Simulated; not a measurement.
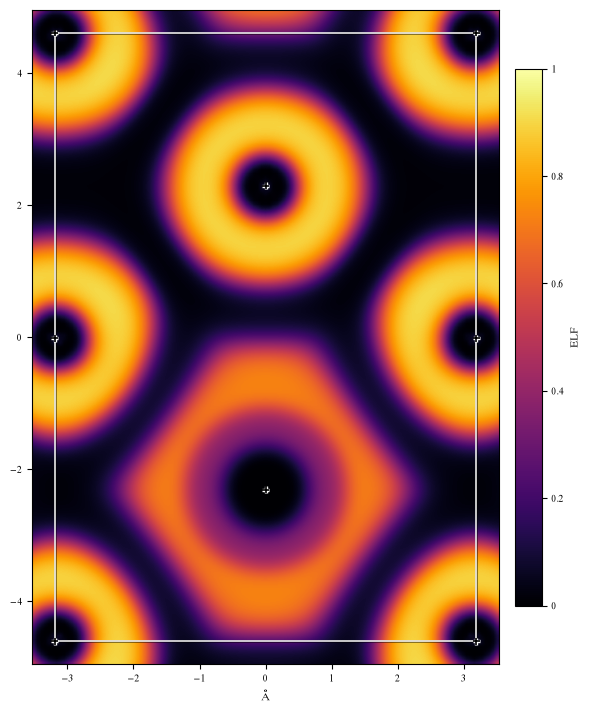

The ELF on a plane through atoms (crosses mark nuclei in the plane).

The calculation used an electronic-structure code, DFT, PBE, plane waves, PAW.

Candidates:
A. LaBi, a = 5.22 Å, b = 5.22 Å, c = 7.22 Å, α = 90.00°, β = 90.00°, γ = 90.00°. Space group I-4m2; started from the zincblende prototype, which need not be the ambient phase; changed on purpose from its base cell (uniaxial z strain -2.3%).
B. Cs3Sb, a = 6.38 Å, b = 6.65 Å, c = 9.21 Å, α = 90.00°, β = 90.00°, γ = 90.00°. Space group Immm; started from the cubic alkali pnictide (D0_3 / full Heusler) prototype, which need not be the ambient phase; changed on purpose from its base cell (shear xy strain +4.1%).

Q: Which system is this?

A: Candidate B: Cs3Sb on the (010) plane of the conventional cell, which holds Cs and Sb. Cs–Sb (3.93 Å): the ELF peaks at about 0.65 in the valence shell of Sb, 1.5 Å from its nucleus, and drops to about 0.10 between the two atoms (no localised pair shows between them).

Run times: of two timed runs behind this (PBE single point; inputs of 2 to 4 atoms), the shorter took 1.5 s of wall time and the longer 4.7 s, on 4 threads (processor not recorded). The program was a development build.
